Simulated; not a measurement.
LiBr: geometry relaxation

- system: LiBr (8 atoms in the cell)
- method: DFT PBE, scalar-relativistic, plane waves, PAW, no spin polarisation

The structure was made by a generator, so it may or may not be a known phase. Figures and captions count atoms from 1; the log counts them from 0 in places.

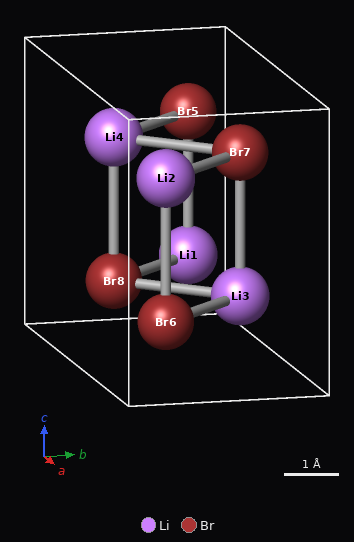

Figure 1. The structure as given in the input (ball-and-stick view of the cell of the calculation, seen slightly off an axis; atoms are numbered from 1 in the order of the input). Near neighbours in the crystal (not all of them lie inside the picture): Li has 6 Br at 2.76 Å; Br has 6 Li at 2.76 Å.

**Key numbers**

| quantity | value |
| --- | --- |
| outcome | converged |
| space group (tolerance 0.01 Å) | Fm-3m (225) |
| electrons treated | 40 |
| free energy | −11963.8376 eV |
| Fermi energy | 4.450 eV |
| gap on the k-point mesh | 4.91 eV |
| pressure | −0.01 GPa |
| final volume | 167.45 Å³ |
| largest force (length of the vector) at the end | under 0.001 eV/Å |
| final cell | a = 7.795 Å, b = 3.897 Å, c = 5.512 Å, α = 90.00°, β = 90.00°, γ = 90.00° |
| hardware | 1 thread of Arm Neoverse V1, 24 GiB of memory available, shared host |
| wall time | 29 s |
| peak memory | 0.45 GiB |

**Input**
```yaml
crystal:
  lattice:
    - [7.7945480105, 0.0, 0.0]
    - [0.0, 3.8974997607, 0.0]
    - [0.0, 0.0, 5.5118532074]
  atoms:
    - { symbol: Li, position: [0.1250106414, 0.75, 0.2501021632] }
    - { symbol: Li, position: [0.8749893586, 0.25, 0.7498978368] }
    - { symbol: Li, position: [0.6250106414, 0.75, 0.2498978368] }
    - { symbol: Li, position: [0.3749893586, 0.25, 0.7501021632] }
    - { symbol: Br, position: [0.1249864835, 0.75, 0.7500234614] }
    - { symbol: Br, position: [0.8750135165, 0.25, 0.2499765386] }
    - { symbol: Br, position: [0.6249864835, 0.75, 0.7499765386] }
    - { symbol: Br, position: [0.3750135165, 0.25, 0.2500234614] }
basis:
  ecutwfc: 420
kpoints:
  mp_grid: { grid: [4, 6, 4] }
hamiltonian:
  xc: pbe
scf:
  occupations: { method: gaussian, width: 0.02 }
output:
  forces: true
  stress: true
  eigenvalues: true
  write_density: true
  write_potential: true
  elf: true
  volumetric_format: npy
relax:
  adjacent_minimum: "off"
  f_tol: 0.01
  max_steps: 80
  cell: { stress_tol: 0.05 }
```

Command:
```bash
dft run input.yaml --threads 1 --pin off --max-ram 2560MiB --backend cpu --events-out ev --progress --plain --runs-dir out
```

**Output**
```
Engine: dft, aarch64-unknown-linux-gnu
Pseudopotentials: kind: paw
Pseudopotential: Li, paw, valence charge 3, recommended cutoff 420 eV (normal), Li.paw
Pseudopotential: Br, paw, valence charge 7, recommended cutoff 420 eV (normal), Br.paw
Functional definition: PBE
  parameter kappa = 0.804
  parameter beta = 0.06672455060314922
  exchange = pbe_x(kappa = kappa, mu = beta*pi^2/3)
  correlation = pbe_c(beta = beta)
Crystal: 8 atoms, lattice volume = 167.446 Å³
Basis set: ecut = 420 eV, 3297 PW (Γ), exchange–correlation on 108×54×80 points (8 copies of the dense FFT grid, shifted against one another)
Bands: 28, of which v1, the nominal top of the filled ones, is band 20 counted from 1 (19 counted from 0)
Symmetry: 8 space group operations
Space group: Pnma (ITA 62), of the structure as read, at distance tolerance 5.5e-5 Å
k-points: 36 of 96
Non-local potential: Li, projectors of the file, l = 0: 3, l = 1: 2, l = 2: 1
Non-local potential: Br, projectors of the file, l = 0: 2, l = 1: 2, l = 2: 2
PAW form: soft (Blöchl's): semilocal exchange-correlation on the pseudo side does not see the compensation charge
PAW one-centre angular grid: Li, 110 points (default); XC on 64 Gauss nodes
PAW one-centre angular grid: Br, 110 points (default); XC on 64 Gauss nodes
Initial density: superposition of atomic densities (neutral atoms: chi_scale 0, normalization atom), corrected by the library's trained network
Initial wavefunctions: pseudopotential atomic-orbital guess
Functional: x = pbe(κ = 0.804, μ = 0.2195149727645171), c = pbe(β = 0.06672455060314922)
SCF iter   1: F=—  HF=-11963.837459 eV  |F-HF|=—  |Δ(HF+E_count)|=         —  Δρ=4.26e-4  dr2=5.00e-4  ethr=1.77e-3  ⟨swp⟩=10.9  Hψ=5948  notcnv=0
preconditioner: auto → Resta (q_TF=auto, 2.149 Å⁻¹)  ε∞=2.9  [insulator: Δε(μ)=4.905 eV  Ē_g=11.721 eV  σ=0.020 eV  W_gap=1.00  n_scr=32 (ndim 8)  ℏωp=16.2 eV  f_vac=0.000  D(μ)=0.00/eV (n_scr^D=0)  ε∞_Penn≈2.9]
SCF iter   2: F=—  HF=-11963.837729 eV  |F-HF|=—  |Δ(HF+E_count)|=   2.70e-4  Δρ=2.19e-4  dr2=1.34e-4  ethr=1.25e-6  ⟨swp⟩=3.4  Hψ=2510  notcnv=0  defer=61
SCF iter   3: F=—  HF=-11963.837685 eV  |F-HF|=—  |Δ(HF+E_count)|=   4.41e-5  Δρ=6.69e-5  dr2=4.53e-6  ethr=3.36e-7  ⟨swp⟩=2.0  Hψ=1450  notcnv=0  defer=61
SCF iter   4: F=—  HF=-11963.837573 eV  |F-HF|=—  |Δ(HF+E_count)|=   1.12e-4  Δρ=1.92e-5  dr2=4.34e-7  ethr=1.13e-8  ⟨swp⟩=2.0  Hψ=1605  notcnv=0  defer=61
iter 5 did not close the SCF: its close was put off for the readings that it lacked (scf_convergence_deferred on its scf_iter line)
SCF iter   5: F=-11963.837574 eV  HF=-11963.837574 eV  |F-HF|=2.17e-8  |Δ(HF+E_count)|=   8.05e-7  Δρ=4.07e-6  dr2=1.63e-8  ethr=1.08e-9  ⟨swp⟩=2.0  Hψ=1317  notcnv=0  defer=61
SCF iter   6: F=-11963.837574 eV  HF=-11963.837574 eV  |F-HF|=8.02e-10  |Δ(HF+E_count)|=   2.49e-8  Δρ=8.02e-7  dr2=4.42e-10  ethr=4.08e-11  ⟨swp⟩=11.3  Hψ=6815  notcnv=0
SCF 1 converged in 6 iterations: F = -11963.837574 eV  dr2 = 4.42e-10
  greatest PAW one-centre occupation: 1.000 electrons in one spin orbital (limit 2), on the Li atom at site 3 (counted from 0), in its partial waves of l = 0
relax step   1: F+E_penalty+E_count = -11963.83757392 eV  Δ(F+E_penalty+E_count) = +0.000e0 eV  max|allowed force component| = 3.268e-4 eV/Å  Δτ_max = 0.0000 Å  P = -0.011 GPa  Ω = 167.446 Å³  (6 SCF iters, dr2 threshold 1.00e-7 eV, accepted)
Initial density: handed on by an earlier stage of this run
Initial wavefunctions: pseudopotential atomic-orbital guess (no wavefunctions were taken with the density)
iter 1 solved again at ethr=4.01e-7 eV; its pass at ethr=3.10e-3 eV (dr2=1.61e-4 eV) is discarded
SCF iter   1: F=—  HF=-11963.837687 eV  |F-HF|=—  |Δ(HF+E_count)|=         —  Δρ=5.09e-6  dr2=2.57e-8  ethr=4.01e-7  ⟨swp⟩=3.3  Hψ=8550  notcnv=0
eigensolver tolerance schedule: the retry pair's looser diagonalisation over-reported the residual by 6236.20 of it (diagonalisation noise at 4.19 of the residual, at the tolerance the schedule requests for it); recorded, not acted on — ethr = c·dr2/N_el stays at c = 1.0e-1
preconditioner: auto → Resta (q_TF=auto, 2.149 Å⁻¹)  ε∞=2.9  [insulator: Δε(μ)=4.908 eV  Ē_g=11.723 eV  σ=0.020 eV  W_gap=1.00  n_scr=32 (ndim 8)  ℏωp=16.2 eV  f_vac=0.000  D(μ)=0.00/eV (n_scr^D=0)  ε∞_Penn≈2.9]
SCF iter   2: F=—  HF=-11963.837574 eV  |F-HF|=—  |Δ(HF+E_count)|=   1.13e-4  Δρ=2.35e-6  dr2=6.75e-9  ethr=6.43e-11  ⟨swp⟩=3.8  Hψ=2684  notcnv=0
SCF iter   3: F=—  HF=-11963.837574 eV  |F-HF|=—  |Δ(HF+E_count)|=   4.44e-9  Δρ=1.53e-6  dr2=2.60e-9  ethr=1.69e-11  ⟨swp⟩=2.1  Hψ=1447  notcnv=0
SCF iter   4: F=—  HF=-11963.837574 eV  |F-HF|=—  |Δ(HF+E_count)|=   4.06e-9  Δρ=5.09e-7  dr2=2.51e-10  ethr=6.49e-12  ⟨swp⟩=2.8  Hψ=1869  notcnv=0
SCF iter   5: F=-11963.837574 eV  HF=-11963.837574 eV  |F-HF|=9.82e-11  |Δ(HF+E_count)|=  6.08e-10  Δρ=1.96e-7  dr2=4.22e-11  ethr=1.00e-12  ⟨swp⟩=7.4  Hψ=4712  notcnv=0
SCF 2 converged in 5 iterations: F = -11963.837574 eV  dr2 = 4.22e-11
relax step   2: F+E_penalty+E_count = -11963.83757392 eV  Δ(F+E_penalty+E_count) = -9.095e-11 eV  max|allowed force component| = 3.269e-4 eV/Å  Δτ_max = 0.0000 Å  P = -0.011 GPa  Ω = 167.446 Å³  stress off target by 1.25e-2 GPa  SCF on the basis re-selected at this cell (its energy is not comparable with the rows above)  (5 SCF iters)
```

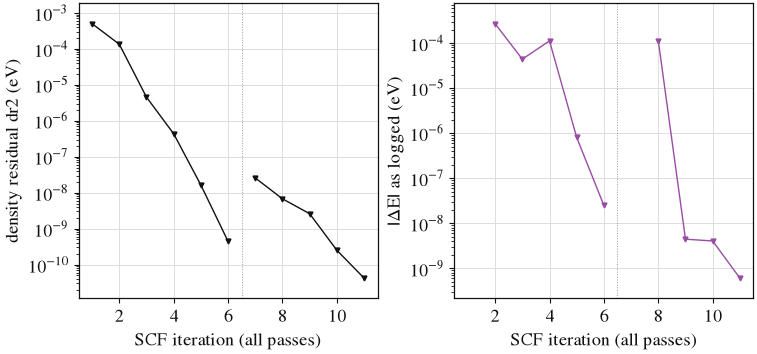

Figure 2. Convergence of the self-consistent field: density residual dr2 and size of the energy change against the SCF iteration. The dotted lines part the SCF passes of the relaxation: geometry steps, rejected trials and re-solves on a re-selected basis. The passes take 6 and 5 iterations.

```
basis re-selected at this cell: Δ(F+E_penalty+E_count) = -9.095e-11 eV, ΔP = -0.000 GPa vs the last step (what re-selecting the basis moved, of the pressure what is left beyond the Pulay correction that the steps carried, after the strain that the cell walked since its last selection, with what the two solves' SCF thresholds leave and, on support functions, any second-order correction that the steps lacked; it is no measure of the basis error at this ecutwfc). This SCF's stress stands 1.25e-2 GPa from its target on what of the cell is left free (relax.cell.stress_tol is 5.00e-2 GPa) and its largest allowed force component is 3.27e-4 eV/Å (relax.f_tol is 1.00e-2 eV/Å): within both
SCF converged after 5 iterations
Free energy (F): -11963.837574 eV
Harris-Foulkes:  -11963.837574 eV  (|F-HF|=9.82e-11)
Internal energy: -11963.837574 eV  (E = F + TS)
E sigma→0 (E₀):  -11963.837574 eV
Fermi energy:    4.449641 eV
--- Per-component energies (eV) ---
  E_band       = -410.308467
  E_kinetic    = 622.206471
  E_local      = -1252.931345  (includes V_loc(G=0)·N_el)
  E_nonlocal   = 148.387936
  E_hartree    = 321.235894
  E_xc         = -1103.639622
  E_vxc        = -473.077426  (∫ρ·V_xc dr)
  E_paw        = -9070.497893  (= ΣΔE_a)
  E_vpaw       = -97.365931  (= ΣTr[D̂ρ^β])
  E_aug_tail   = 0.000089  (compensation charges beyond the density's cutoff)
  E_ewald      = -1628.599105
  E_smearing   = -0.000000  (= −TS)
  E_closure    = -0.000000  (closes the sum)
  Σ components = -11963.837574   (vs F -11963.837574, Δ=0.00e0)
--- Forces (eV/Å), atoms counted from 1 ---
  atom   1  Li    -0.00001035     0.00000000    -0.00032686
  atom   2  Li     0.00001035     0.00000000     0.00032686
  atom   3  Li    -0.00001035     0.00000000     0.00032686
  atom   4  Li     0.00001035     0.00000000    -0.00032686
  atom   5  Br     0.00018573     0.00000000    -0.00015837
  atom   6  Br    -0.00018573     0.00000000     0.00015837
  atom   7  Br     0.00018573     0.00000000     0.00015837
  atom   8  Br    -0.00018573     0.00000000    -0.00015837
  max |Σ_I F_I| component: 5.42e-20 eV/Å
--- Stress (GPa, compression-positive) ---
       -0.010370       0.000000       0.000000
        0.000000      -0.008822       0.000000
        0.000000       0.000000      -0.012532
  P = ⅓ Tr σ = -0.0106 GPa (-0.106 kbar)
--- Band table (eV; the first three rows and the last of 36) ---
  k-point 0: bands = ["-42.4055", "-42.4045", "-42.4045", "-42.4042", "-11.4225", "-10.9578", "-10.9577", "-10.7717", "-0.8605", "-0.1769", "-0.1766", "0.5337", "0.5341", "0.8656", "0.8662", "1.7048", "1.7050", "1.9901", "1.9903", "1.9904", "6.9034", "8.2225", "8.9218", "8.9220", "9.1169", "10.7511", "10.7516", "11.1614"]
  k-point 1: bands = ["-42.4053", "-42.4045", "-42.4045", "-42.4044", "-11.3387", "-10.9582", "-10.9581", "-10.8806", "-0.6235", "-0.6233", "-0.4993", "1.0090", "1.0095", "1.2167", "1.2170", "1.4590", "1.7179", "1.7181", "1.7998", "1.8002", "7.6998", "8.2644", "8.2647", "8.5291", "9.4025", "10.2635", "10.2636", "10.3861"]
  k-point 2: bands = ["-42.4048", "-42.4048", "-42.4045", "-42.4045", "-11.1221", "-11.1221", "-10.9586", "-10.9586", "-0.8629", "-0.8629", "0.4125", "0.4125", "1.3814", "1.3814", "1.3819", "1.3819", "1.7312", "1.7312", "1.7313", "1.7313", "7.6142", "7.6142", "9.1247", "9.1247", "10.0985", "10.0985", "10.0987", "10.0987"]
  k-point 35: bands = ["-42.4043", "-42.4043", "-42.4043", "-42.4043", "-10.8696", "-10.8696", "-10.8696", "-10.8696", "-0.5825", "-0.5825", "-0.5825", "-0.5825", "0.6648", "0.6648", "0.6648", "0.6648", "1.3898", "1.3898", "1.3898", "1.3898", "9.0396", "9.0396", "9.0396", "9.0396", "9.8633", "9.8633", "9.8633", "9.8633"]
--- Relaxed structure (1 steps of the walk, 1 accepted, 1 SCFs on fresh bases) ---
  F+E_penalty+E_count = -11963.83757392 eV   max|allowed force component| = 3.269e-4 eV/Å   (the final SCF, on the basis selected at the relaxed cell)
  cell:  # Å, volume = 167.4460 Å³
    - [7.7945480105, 0.0, 0.0]
    - [0.0, 3.8974997607, 0.0]
    - [0.0, 0.0, 5.5118532074]
  atoms:
    - { symbol: Li, position: [0.1250106414, 0.75, 0.2501021632] }
    - { symbol: Li, position: [0.8749893586, 0.25, 0.7498978368000001] }
    - { symbol: Li, position: [0.6250106414, 0.75, 0.24989783680000002] }
    - { symbol: Li, position: [0.3749893586, 0.25, 0.7501021632] }
    - { symbol: Br, position: [0.1249864835, 0.75, 0.7500234614] }
    - { symbol: Br, position: [0.8750135165, 0.25, 0.2499765386] }
    - { symbol: Br, position: [0.6249864835, 0.75, 0.7499765386000001] }
    - { symbol: Br, position: [0.3750135165, 0.25, 0.2500234614] }
```

**Trajectory as extended XYZ (Å, eV, eV/Å), 2 frames, from step=1 to step=2**
```
8
Lattice="7.7945 0.0000 0.0000 0.0000 3.8975 0.0000 0.0000 0.0000 5.5119" Properties=species:S:1:pos:R:3:forces:R:3 step=1 energy=-11963.83757 pressure_GPa=-0.01
Li    0.9744    2.9231    1.3785    0.0000   0.0000  -0.0003
Li    6.8201    0.9744    4.1333    0.0000   0.0000   0.0003
Li    4.8717    2.9231    1.3774    0.0000   0.0000   0.0003
Li    2.9229    0.9744    4.1345    0.0000   0.0000  -0.0003
Br    0.9742    2.9231    4.1340    0.0002   0.0000  -0.0002
Br    6.8203    0.9744    1.3778   -0.0002   0.0000   0.0002
Br    4.8715    2.9231    4.1338    0.0002   0.0000   0.0002
Br    2.9231    0.9744    1.3781   -0.0002   0.0000  -0.0002
8
Lattice="7.7945 0.0000 0.0000 0.0000 3.8975 0.0000 0.0000 0.0000 5.5119" Properties=species:S:1:pos:R:3:forces:R:3 step=2 energy=-11963.83757 pressure_GPa=-0.01
Li    0.9744    2.9231    1.3785    0.0000   0.0000  -0.0003
Li    6.8201    0.9744    4.1333    0.0000   0.0000   0.0003
Li    4.8717    2.9231    1.3774    0.0000   0.0000   0.0003
Li    2.9229    0.9744    4.1345    0.0000   0.0000  -0.0003
Br    0.9742    2.9231    4.1340    0.0002   0.0000  -0.0002
Br    6.8203    0.9744    1.3778   -0.0002   0.0000   0.0002
Br    4.8715    2.9231    4.1338    0.0002   0.0000   0.0002
Br    2.9231    0.9744    1.3781   -0.0002   0.0000  -0.0002
```

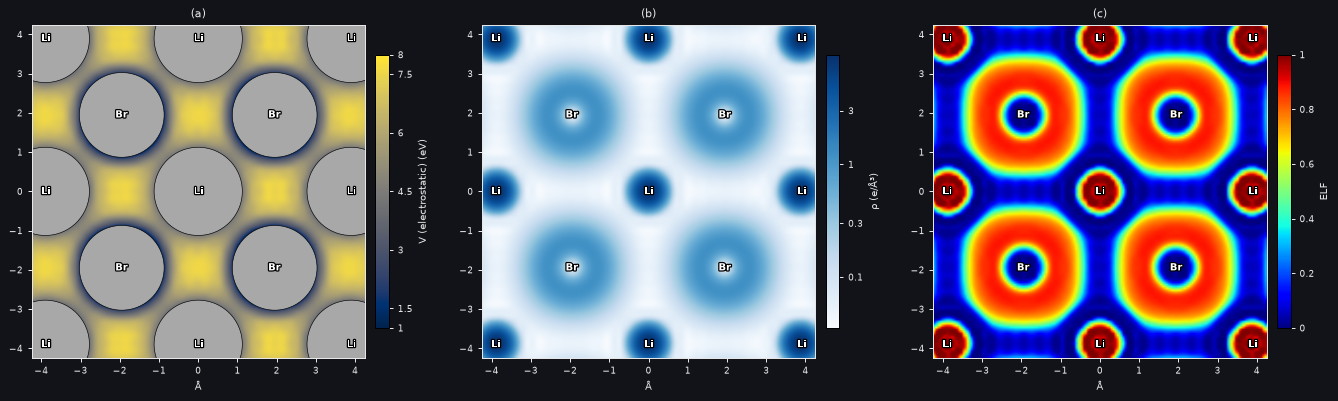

Figure 3. (a) electrostatic potential energy of an electron; (b) valence charge density (pseudo); (c) ELF on the (001) plane of the calculation cell. Grey discs, where drawn, cover atomic cores. The plane passes through Li and Br nuclei. Away from the nuclei the density in this plane falls to 0.04 e/Å³ at its lowest. The strong features right at Li lie inside the PAW spheres (semicore, d or f shells) and say nothing about bonding. Outside the cores the potential energy rises away from the atoms and is highest about 1.9 Å from the nearest atoms; outside the discs it spans about 6 eV, and its zero is arbitrary. The plotted fields are those of the smooth pseudo-waves, so they aren't physical inside the PAW spheres.

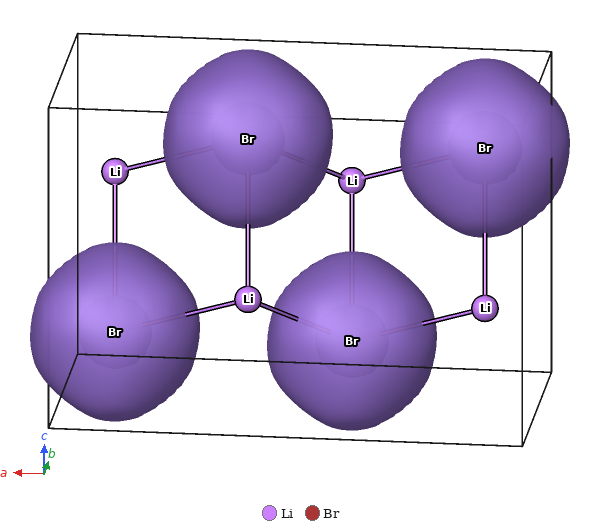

Figure 4. Isosurface of the ELF at 0.65 (purple), seen at an oblique angle. Only the valence region is drawn (cores and ρ < 0.01 e/Å³ removed). Sticks mark near contacts. The outline is the calculation cell. Values along some short contacts: Li–Br (2.76 Å): the ELF is about 0.75 at the midpoint (a closed-shell, largely ionic contact).

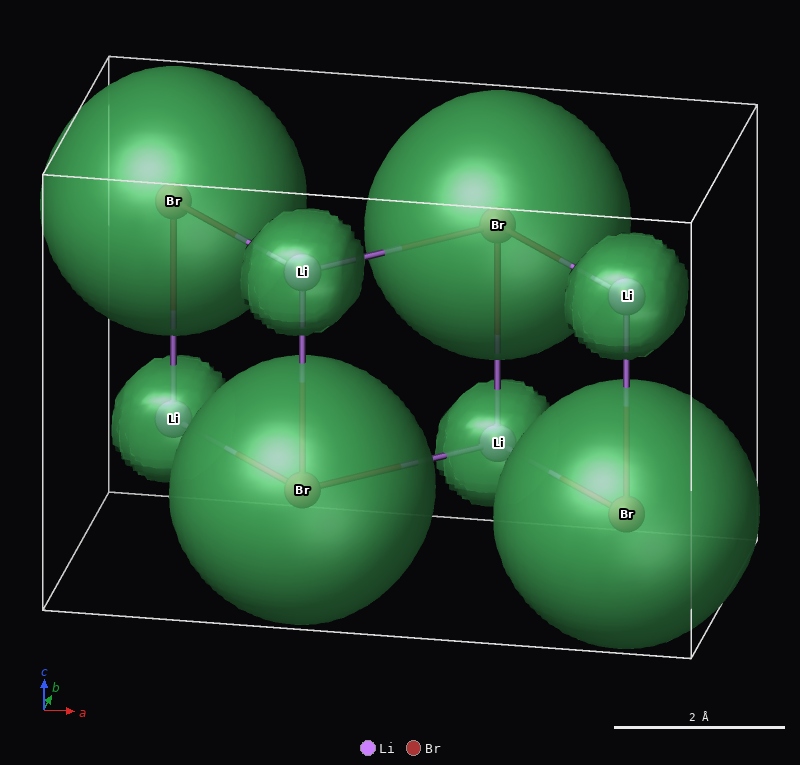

Figure 5. Isosurface of the valence charge density (pseudo) at 0.1 e/Å³ (green), seen at an oblique angle. Sticks mark near contacts. The outline is the calculation cell. At this value the density breaks into separate islands; it holds about 85 % of the electrons treated as valence (semicore included). It is pinched off along the Li–Br (2.76 Å) contacts. On the grid the lowest density along these lines, outside the cores, is 0.07 e/Å³ (Li–Br, 2.76 Å).
